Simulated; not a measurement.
AlN

Input

```
crystal:
  lattice:
    - [0.0, 2.0188684521, 1.9986797676]
    - [2.0188684521, 0.0, 1.9986797676]
    - [2.0188684521, 2.0188684521, 0.0]
  atoms:
    - { symbol: Al, position: [0.0, 0.0, 0.0] }
    - { symbol: "N", position: [0.5, 0.5, 0.5] }
kpoints:
  mp_grid: { grid: [8, 8, 8] }
  band_path:
    path:
      - [0.0, 0.0, 0.0]
      - [0.5, 0.0, 0.5]
      - [0.625, 0.25, 0.625]
      - [0.375, 0.375, 0.75]
      - [0.5, 0.5, 0.5]
      - [0.5, 0.25, 0.75]
      - [0.5, 0.5, 0.0]
    npoints: 1
hamiltonian:
  xc: hse06
scf:
  occupations: { method: fixed }
  n_extra_bands: 4
output:
  forces: true
  stress: true
  eigenvalues: true
  write_density: true
  write_potential: true
  elf: true
  volumetric_format: npy
```

Below, planes, directions and counts refer to the conventional cell (a = 2.86 Å, b = 2.86 Å, c = 4.00 Å, α = 90.00°, β = 90.00°, γ = 90.00°).

Space group I4/mmm; started from the rocksalt prototype, which need not be the ambient phase; changed on purpose from its base cell (uniaxial z strain -1.0%).

Computed with DFT, HSE06, plane waves, PAW.

In a PAW calculation such maps are meaningful between the atoms, not at the nuclei.

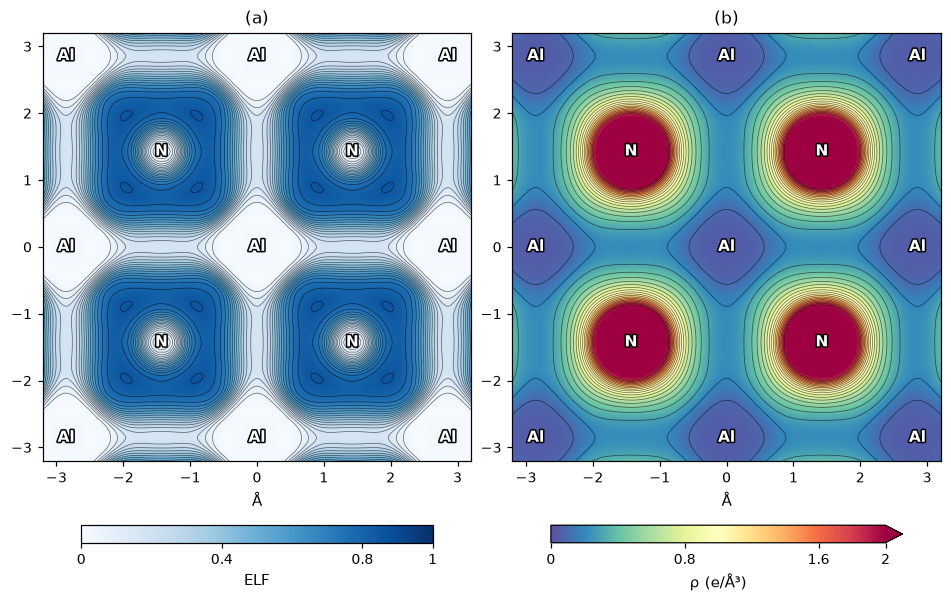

Figure 1. (a) ELF; (b) valence pseudo-density on the (001) plane of the conventional cell.

What does the map show?

Answer.
- The section cuts through Al and N sites.
- Al–N (2.02 Å): ρ is about 0.53 e/Å³ halfway; the ELF peaks at about 0.85 in the valence shell of N, 0.8 Å from its nucleus, and is about 0.80 at the midpoint.
- Between the atoms the lowest density in this plane is 0.2 e/Å³.

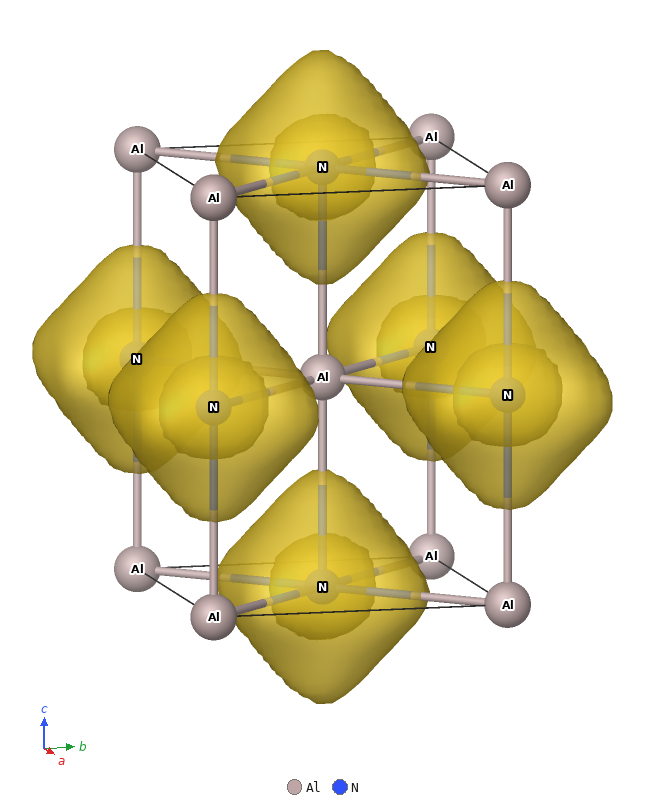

Figure 2. Isosurface of the electron localisation function at 0.75 (yellow), seen slightly off an axis. Core shells and regions of very low density are left out. Sticks mark near contacts.

Where are the electrons localised?

Answer. At this value the surface marks out two regions on N in which the atom's valence shell and bonds are merged, counted in one cell of 4 atoms. Regions shared between cells count once.


Al–N (2.00 Å): the ELF peaks at about 0.85 in the valence shell of N, 0.8 Å from its nucleus, and is about 0.80 at the midpoint.

Does the calculation make it a metal, or give it a gap?

Answer. It is gapped, with a Kohn–Sham gap of 6.1 eV at the computed k-points (the band edges may lie off the mesh, which would make the gap smaller).

Timing: the HSE06 single point behind this (2 atoms in its input) took 21 s of wall time on one NVIDIA H100 GPU, with 2 threads of AMD EPYC 7R13 (Zen 3). The host was shared, and the program was a development build.
